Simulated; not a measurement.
# What a change does: single-point calculation on SnO

System: SnO (Pm-3m, 2 atoms in the cell).
Method of run 1: Kohn-Sham DFT of a periodic cell, HSE06 form with a typed share of exact exchange, built-in PAW, no spin polarisation.

The structure was built on a prototype by a generator; it need not be a known phase. Text and figures count atoms from 1; the logs count them from 0 in places.

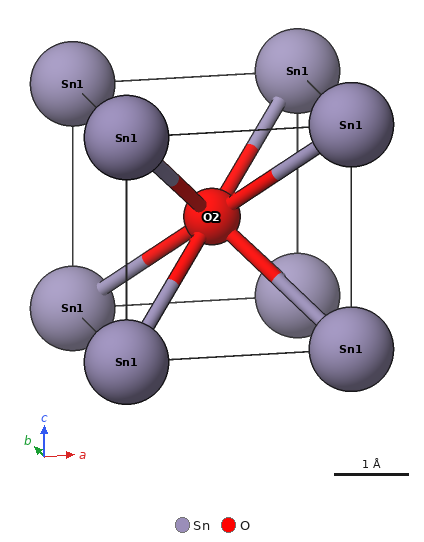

The structure as given in the input (ball-and-stick view of the cell of the calculation, seen slightly off an axis; atoms are numbered from 1 in the order of the input). An atom can appear more than once, as a periodic image.

## Input, run 1
```yaml
crystal:
  lattice:
    - [3.13193, 0.0, 0.0]
    - [0.0, 3.13193, 0.0]
    - [0.0, 0.0, 3.13193]
  atoms:
    - { symbol: Sn, position: [0.0, 0.0, 0.0] }
    - { symbol: O, position: [0.5, 0.5, 0.5] }
hamiltonian:
  xc: { exchange: pbe, correlation: pbe, exx: { coeff: 0.05, omega: 0.2 } }
  pseudopotentials: { kind: paw }
kpoints:
  mp_grid: { grid: [5, 5, 5] }
scf:
  occupations: { method: fermi_dirac, width: 0.05 }
output:
  forces: true
  stress: true
  eigenvalues: true
```

Hardware: 1 × NVIDIA H100 80GB HBM3, 2 threads of AMD EPYC (Zen 3), 1656 GiB of memory available, shared host.

## Output, shortened to warnings, some set-up lines, iterations and results (run 1)
```
Warning: output.stress: scf.convergence.dr2_threshold = 1e-7 eV (the SCF's general default) is looser than the 2e-10 eV advised for a printed stress (1e-10 eV for each atom of the cell: 2). What an SCF threshold leaves in a stress goes as its square root, and in the free energy as the threshold itself, and one threshold admits the most on a small cell: of the crystals measured, under no hybrid …
Warning: output.stress: scf.exx.energy_threshold = 1e-6 eV is looser than the 2e-8 eV advised for a stress under a hybrid functional (1e-8 eV for each atom of the cell: 2). Every SCF of the exchange loop can meet its threshold on dr2 while the loop round them stops early: no threshold on dr2 bounds what that leaves in the stress. Set scf.exx.energy_threshold to 2e-8 eV or tighter. The threshold …
Basis set: ecut = 420 eV, 619 PW (Γ), exchange–correlation on 48×48×48 points (8 copies of the dense FFT grid, shifted against one another)
Symmetry: 48 space group operations
k-points: 10 of 125
Initial density: superposition of atomic densities (neutral atoms: chi_scale 0, normalization atom), corrected by the library's trained network
[...]
SCF iter   1: F=—  HF=-6590.167789 eV  |F-HF|=—  |Δ(HF+E_count)|=         —  Δρ=7.45e-3  dr2=2.11e-2  ethr=1.77e-3  ⟨swp⟩=7.5  Hψ=572  notcnv=0
SCF iter   2: F=—  HF=-6590.165041 eV  |F-HF|=—  |Δ(HF+E_count)|=   2.75e-3  Δρ=2.81e-3  dr2=3.62e-3  ethr=1.05e-4  ⟨swp⟩=2.9  Hψ=290  notcnv=0  defer=1
SCF iter   3: F=-6590.164488 eV  HF=-6590.164487 eV  |F-HF|=4.84e-7  |Δ(HF+E_count)|=   5.54e-4  Δρ=2.52e-4  dr2=1.40e-5  ethr=9.24e-8  ⟨swp⟩=4.7  Hψ=738  notcnv=0
SCF 1 stopped early in 3 iterations: F = -6590.164488 eV  dr2 = 1.40e-5
SCF iter   1: F=—  HF=-6590.822035 eV  |F-HF|=—  |Δ(HF+E_count)|=         —  Δρ=2.90e-3  dr2=4.62e-3  ethr=6.99e-7  ⟨swp⟩=5.0  Hψ=593  notcnv=0
SCF iter   2: F=—  HF=-6590.821001 eV  |F-HF|=—  |Δ(HF+E_count)|=   1.03e-3  Δρ=8.45e-4  dr2=1.22e-4  ethr=6.99e-7  ⟨swp⟩=4.0  Hψ=335  notcnv=0
SCF iter   3: F=—  HF=-6590.821052 eV  |F-HF|=—  |Δ(HF+E_count)|=   5.18e-5  Δρ=1.21e-4  dr2=3.16e-6  ethr=5.90e-7  ⟨swp⟩=2.0  Hψ=240  notcnv=0
SCF iter   4: F=—  HF=-6590.821053 eV  |F-HF|=—  |Δ(HF+E_count)|=   1.69e-7  Δρ=2.87e-5  dr2=2.09e-7  ethr=1.44e-8  ⟨swp⟩=4.0  Hψ=384  notcnv=0
SCF iter   5: F=-6590.821053 eV  HF=-6590.821053 eV  |F-HF|=9.78e-8  |Δ(HF+E_count)|=   8.16e-8  Δρ=1.65e-5  dr2=8.77e-8  ethr=1.03e-9  ⟨swp⟩=4.1  Hψ=387  notcnv=0
SCF 2 converged in 5 iterations: F = -6590.821053 eV  dr2 = 8.77e-8
SCF iter   1: F=—  HF=-6590.821050 eV  |F-HF|=—  |Δ(HF+E_count)|=         —  Δρ=1.83e-5  dr2=8.34e-8  ethr=7.84e-9  ⟨swp⟩=4.2  Hψ=324  notcnv=0
SCF iter   2: F=—  HF=-6590.821050 eV  |F-HF|=—  |Δ(HF+E_count)|=   4.78e-8  Δρ=1.29e-5  dr2=3.53e-8  ethr=4.16e-10  ⟨swp⟩=4.0  Hψ=345  notcnv=0
SCF iter   3: F=-6590.821050 eV  HF=-6590.821050 eV  |F-HF|=1.91e-10  |Δ(HF+E_count)|=   1.15e-9  Δρ=3.64e-6  dr2=2.41e-9  ethr=1.76e-10  ⟨swp⟩=3.1  Hψ=289  notcnv=0
SCF 3 converged in 3 iterations: F = -6590.821050 eV  dr2 = 2.41e-9
  Residual-converged pass: ⟨swp⟩=3.7  Hψ=299  notcnv=0  max |occ|·‖R‖ = 2.4e-6 eV (tolerance 2.4e-6 eV)  dr2=2.35e-9  dr2_onsite=7.44e-10  max |Δocc| = 6.7e-15
hybrid outer 2: dexx = +1.078e-9 eV, tail = 6.34e-9 eV, Δε = 9.53e-4 eV (about 2.01e-4 eV left of the loop's levels)
hybrid SCF converged: 2 outer / 8 inner (+3 warm-up), last move |dexx| = 1.08e-9 eV, tail = 6.34e-9 eV
Stability not checked: this state was not tested for a lower state beside it, because the functional holds exact exchange (a hybrid, or Hartree-Fock), whose exchange loop this test does not read (fock_operator; see scf.lower_state_search)
Free energy (F): -6590.821050 eV
Frozen-core exchange: fock
Harris-Foulkes:  -6590.821050 eV  (|F-HF|=1.91e-10)
Internal energy: -6590.821050 eV  (E = F + TS)
E sigma→0 (E₀):  -6590.821050 eV
Entropy (-TS):   -0.000000 eV (-0.000 meV/atom)
Fermi energy:    11.410795 eV
--- Per-component energies (eV) ---
  E_band       = -60.780110
  E_kinetic    = 357.687961
  E_local      = -934.340367  (includes V_loc(G=0)·N_el)
  E_nonlocal   = 14.501080
  E_hartree    = 541.483569
  E_xc         = -438.006697
  E_vxc        = -183.358197  (∫ρ·V_xc dr)
  E_exx        = -10.986360  (= α·E_x^exact, valence–valence)
  E_paw        = -4298.276023  (= ΣΔE_a)
  E_vpaw       = -376.266485  (= ΣTr[D̂ρ^β])
  E_aug_tail   = 0.002329  (compensation charges beyond the density's cutoff)
  E_ewald      = -1822.934387
  E_core_change = 0.047846  (= ΣΔE_core)
  E_smearing   = -0.000000  (= −TS)
  E_closure    = -0.000000  (closes the sum)
  Σ components = -6590.821050   (vs F -6590.821050, Δ=-9.09e-13)
--- Forces (eV/Å), atoms counted from 1 ---
  atom   1  Sn     0.00000000    -0.00000000    -0.00000000
  atom   2  O      0.00000000    -0.00000000    -0.00000000
  max |Σ_I F_I| component: 1.55e-29 eV/Å
--- Stress (GPa, compression-positive) ---
       -0.658964       0.000000       0.000000
       -0.000000      -0.658964       0.000000
        0.000000       0.000000      -0.658964
  P = ⅓ Tr σ = -0.6590 GPa (-6.590 kbar)
```

Run 2 used a changed input.

## The two runs side by side

```tsv
quantity	run 1	run 2
outcome	converged	converged
free energy per atom (eV)	−3295.4105	−3296.4156
gap on the mesh (eV)	1.41	1.84
pressure (GPa)	−0.66	−3.05
largest force (eV/Å)	0.000	0.000
SCF iterations	11	13
irreducible k-points	10	10
plane waves at Γ	619	619
wall time (shared host)	20 s	25 s
```

Which change of the input explains these differences?

The change (lines with − go, lines with + come):
```diff
-  xc: { exchange: pbe, correlation: pbe, exx: { coeff: 0.05, omega: 0.2 } }
+  xc: { exchange: pbe, correlation: pbe, exx: { coeff: 0.2, omega: 0.2 } }
```

The total energies belong to different methods, so their difference says nothing on which is more stable or more accurate. The gap on the mesh goes from 1.41 to 1.84 eV. The pressure goes from −0.66 to −3.05 GPa. The SCF takes 13 iterations against 11.

## Output, shortened to warnings, some set-up lines, iterations and results (run 2)
```
Warning: output.stress: scf.convergence.dr2_threshold = 1e-7 eV (the SCF's general default) is looser than the 2e-10 eV advised for a printed stress (1e-10 eV for each atom of the cell: 2). What an SCF threshold leaves in a stress goes as its square root, and in the free energy as the threshold itself, and one threshold admits the most on a small cell: of the crystals measured, under no hybrid …
Warning: output.stress: scf.exx.energy_threshold = 1e-6 eV is looser than the 2e-8 eV advised for a stress under a hybrid functional (1e-8 eV for each atom of the cell: 2). Every SCF of the exchange loop can meet its threshold on dr2 while the loop round them stops early: no threshold on dr2 bounds what that leaves in the stress. Set scf.exx.energy_threshold to 2e-8 eV or tighter. The threshold …
Basis set: ecut = 420 eV, 619 PW (Γ), exchange–correlation on 48×48×48 points (8 copies of the dense FFT grid, shifted against one another)
Symmetry: 48 space group operations
k-points: 10 of 125
Initial density: superposition of atomic densities (neutral atoms: chi_scale 0, normalization atom), corrected by the library's trained network
[...]
SCF iter   1: F=—  HF=-6590.168286 eV  |F-HF|=—  |Δ(HF+E_count)|=         —  Δρ=7.23e-3  dr2=2.00e-2  ethr=1.77e-3  ⟨swp⟩=7.2  Hψ=569  notcnv=0
SCF iter   2: F=—  HF=-6590.165685 eV  |F-HF|=—  |Δ(HF+E_count)|=   2.60e-3  Δρ=2.76e-3  dr2=3.51e-3  ethr=1.00e-4  ⟨swp⟩=2.8  Hψ=289  notcnv=0  defer=1
SCF iter   3: F=-6590.165153 eV  HF=-6590.165152 eV  |F-HF|=1.12e-6  |Δ(HF+E_count)|=   5.33e-4  Δρ=1.86e-4  dr2=7.77e-6  ethr=4.75e-8  ⟨swp⟩=5.0  Hψ=768  notcnv=0
SCF 1 stopped early in 3 iterations: F = -6590.165153 eV  dr2 = 7.77e-6
SCF iter   1: F=—  HF=-6592.841272 eV  |F-HF|=—  |Δ(HF+E_count)|=         —  Δρ=1.00e-2  dr2=5.25e-2  ethr=3.89e-7  ⟨swp⟩=6.1  Hψ=693  notcnv=0
[... 6 lines ...]
SCF iter   1: F=—  HF=-6592.831237 eV  |F-HF|=—  |Δ(HF+E_count)|=         —  Δρ=1.58e-4  dr2=6.75e-6  ethr=6.47e-7  ⟨swp⟩=3.0  Hψ=296  notcnv=0
SCF iter   2: F=—  HF=-6592.831236 eV  |F-HF|=—  |Δ(HF+E_count)|=   1.26e-6  Δρ=1.48e-5  dr2=5.86e-8  ethr=3.33e-8  ⟨swp⟩=3.1  Hψ=276  notcnv=0
SCF iter   3: F=—  HF=-6592.831236 eV  |F-HF|=—  |Δ(HF+E_count)|=   1.66e-7  Δρ=1.11e-5  dr2=2.40e-8  ethr=2.11e-10  ⟨swp⟩=4.3  Hψ=481  notcnv=0
SCF iter   4: F=-6592.831236 eV  HF=-6592.831236 eV  |F-HF|=1.09e-9  |Δ(HF+E_count)|=   5.22e-9  Δρ=2.29e-6  dr2=1.52e-9  ethr=1.15e-10  ⟨swp⟩=3.0  Hψ=280  notcnv=0
SCF 3 converged in 4 iterations: F = -6592.831236 eV  dr2 = 1.52e-9
  Residual-converged pass: ⟨swp⟩=3.0  Hψ=276  notcnv=0  max |occ|·‖R‖ = 1.9e-6 eV (tolerance 2.4e-6 eV)  dr2=1.61e-9  dr2_onsite=3.16e-10  max |Δocc| = 9.7e-19
hybrid outer 2: dexx = +1.304e-7 eV, tail = 5.04e-9 eV, Δε = 3.34e-3 eV (about 9.19e-5 eV left of the loop's levels)
hybrid SCF converged: 2 outer / 10 inner (+3 warm-up), last move |dexx| = 1.30e-7 eV, tail = 5.04e-9 eV
Stability not checked: this state was not tested for a lower state beside it, because the functional holds exact exchange (a hybrid, or Hartree-Fock), whose exchange loop this test does not read (fock_operator; see scf.lower_state_search)
Free energy (F): -6592.831236 eV
Frozen-core exchange: fock
Harris-Foulkes:  -6592.831236 eV  (|F-HF|=1.09e-9)
Internal energy: -6592.831236 eV  (E = F + TS)
E sigma→0 (E₀):  -6592.831236 eV
Fermi energy:    11.306534 eV
--- Per-component energies (eV) ---
  E_band       = -83.500443
  E_kinetic    = 357.778453
  E_local      = -933.466418  (includes V_loc(G=0)·N_el)
  E_nonlocal   = 13.098838
  E_hartree    = 542.078676
  E_xc         = -379.694342
  E_vxc        = -160.112283  (∫ρ·V_xc dr)
  E_exx        = -44.056029  (= α·E_x^exact, valence–valence)
  E_paw        = -4325.826136  (= ΣΔE_a)
  E_vpaw       = -356.846228  (= ΣTr[D̂ρ^β])
  E_aug_tail   = 0.002314  (compensation charges beyond the density's cutoff)
  E_ewald      = -1822.934387
  E_core_change = 0.187793  (= ΣΔE_core)
  E_smearing   = -0.000000  (= −TS)
  E_closure    = 0.000001  (closes the sum)
  Σ components = -6592.831236   (vs F -6592.831236, Δ=-9.09e-13)
--- Forces (eV/Å), atoms counted from 1 ---
  atom   1  Sn     0.00000000     0.00000000     0.00000000
  atom   2  O      0.00000000     0.00000000     0.00000000
  max |Σ_I F_I| component: 2.63e-30 eV/Å
--- Stress (GPa, compression-positive) ---
       -3.054505       0.000000       0.000000
        0.000000      -3.054505       0.000000
        0.000000       0.000000      -3.054505
  P = ⅓ Tr σ = -3.0545 GPa (-30.545 kbar)
```

For both runs: Warnings: the exchange loop's threshold is looser than advised for the stress; the SCF threshold is looser than advised for the printed stress.
